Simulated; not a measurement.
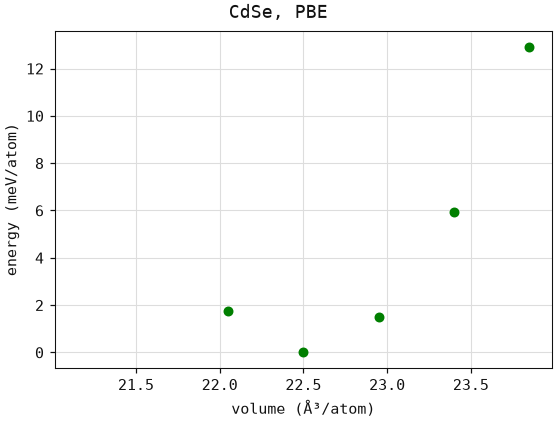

The figure shows the energy against volume for CdSe, space group Pm-3m (No. 221) (cell built by us, not taken from a database).

Starting cell:
```cif
data_structure
_symmetry_space_group_name_H-M 'P 1'
_symmetry_Int_Tables_number 1
_cell_length_a 3.5569
_cell_length_b 3.5569
_cell_length_c 3.5569
_cell_angle_alpha 90.000
_cell_angle_beta 90.000
_cell_angle_gamma 90.000
_cell_volume 45.00
loop_
_atom_site_label
_atom_site_type_symbol
_atom_site_fract_x
_atom_site_fract_y
_atom_site_fract_z
_atom_site_occupancy
Cd1 Cd 0.50000 0.50000 0.50000 1
Se1 Se 0.00000 0.00000 0.00000 1
```

Method: plane-wave DFT, no spin polarisation; energies at scaled volumes of the given cell, shape and fractions fixed, counted from the fit's minimum, third-order Birch-Murnaghan fit. Level: PBE.

k mesh 8×8×8; occupations Fermi–Dirac; smearing width 0.05 eV; potentials built-in PAW; wave cutoff 420 eV; density cutoff 1680 eV.

The points at volume 21.15 Å³/atom and 21.60 Å³/atom are left out of the plot. What values does the calculation give there?

```tsv
volume (Å³/atom)	energy (meV/atom)
21.15	16.46
21.60	7.08
```

Time and hardware: a run of the PBE equation of state behind this (2 atoms in its input) took 9.2 s of wall time on one thread of Intel Xeon at 2.3 GHz. The host was shared with other jobs. The program was a development build.
